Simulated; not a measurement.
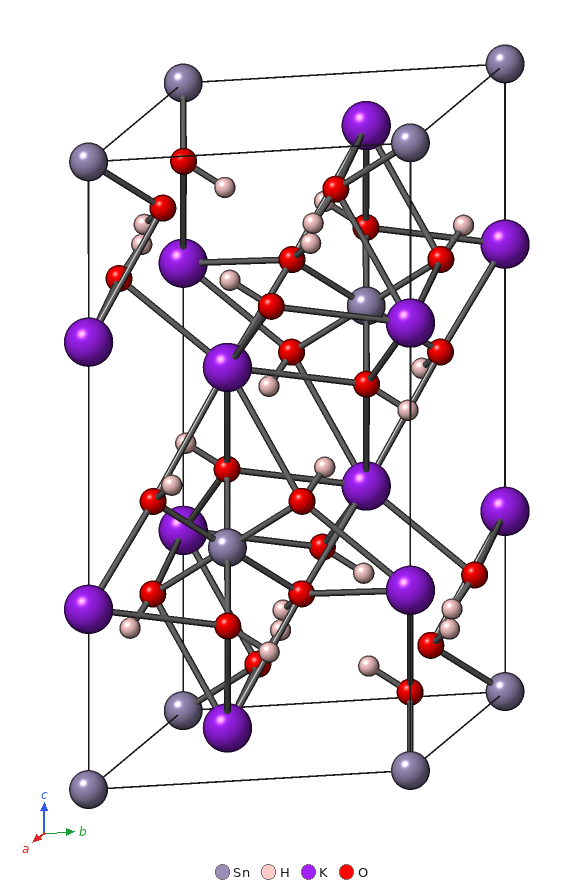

Figure: ball-and-stick view slightly off an axis. The conventional unit cell is drawn as a box. Cell: a = 6.50 Å, b = 6.50 Å, c = 12.74 Å, α = 90.00°, β = 90.00°, γ = 120.00°.

Provenance: a structure as deposited in the Crystallography Open Database; not relaxed. A calculation with the program used it as input.

### Give a description of the structure.

Its composition is K$_{2}$SnH$_{6}$O$_{6}$. The symmetry is that of R-3 (No. 148), on a rhombohedral (trigonal R) lattice. With Z = 3, the cell contains 6 K, 3 Sn, 18 H, 18 O. The Sn atoms are each bonded to six O in an octahedral arrangement at about 2.0 Å. The H atoms are each bonded to one O at about 1.0 Å. O is coordinated by three K, one Sn and one H (about 2.8 to 3.0 Å to K, 2.0 Å to Sn, 1.0 Å to H). With all bonds counted the structure is a three-dimensional framework. Leaving out the bonds to K, what remains is separate SnH6O6 groups.

Electronic-structure method: DFT, PAW plane waves, r2SCAN. Parameters: a basis cut at 500 eV, k-points about 0.30 Å⁻¹ apart, Gaussian smearing of 0.21 eV, no spin polarisation.

### How large a gap does the method give, if there is one?

An insulator at this level, with a gap of 4.75 eV on the k-mesh.

### How charged are the atoms, by the Bader scheme?

K +0.87 e; Sn +2.61 e; H +0.59 e; O -1.31 e.

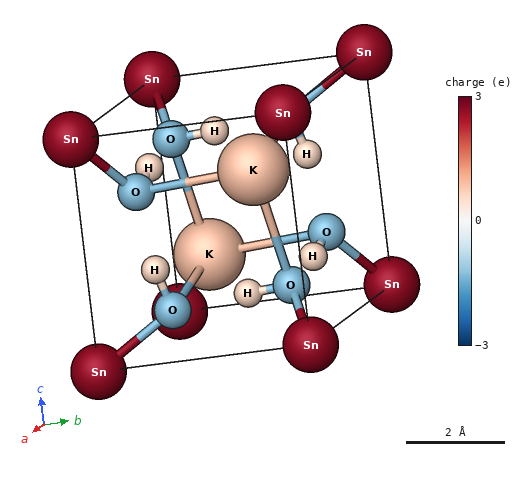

The atoms coloured by those charges. The run's cell of 15 atoms is drawn, so axes and origin can differ from the first picture.

### Is the structure in equilibrium?

No. The largest force is 0.49 eV/Å. The pressure is 2.8 GPa, so the cell would expand.

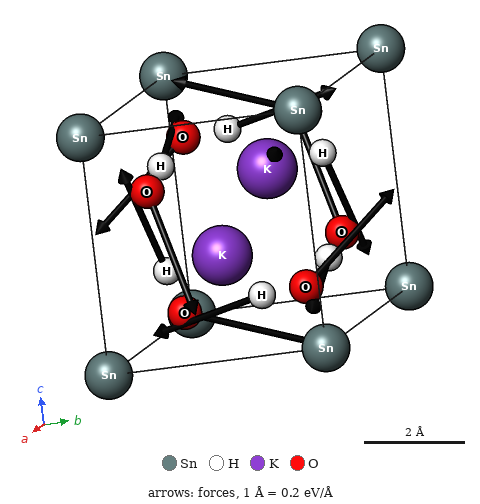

The forces as arrows. The run's cell of 15 atoms is drawn, so axes and origin can differ from the first picture.

Cost: the run behind this (15 atoms in its input) took 2.6 min of wall time on one thread of Arm Neoverse V2, with a peak memory of 0.83 GiB. Launch command: `dft run input.yaml --threads 1 --pin off --max-ram 2560MiB --backend cpu --events-out ev --progress --plain --runs-dir out`. The host was shared, so the time is rough. The program was a development build.
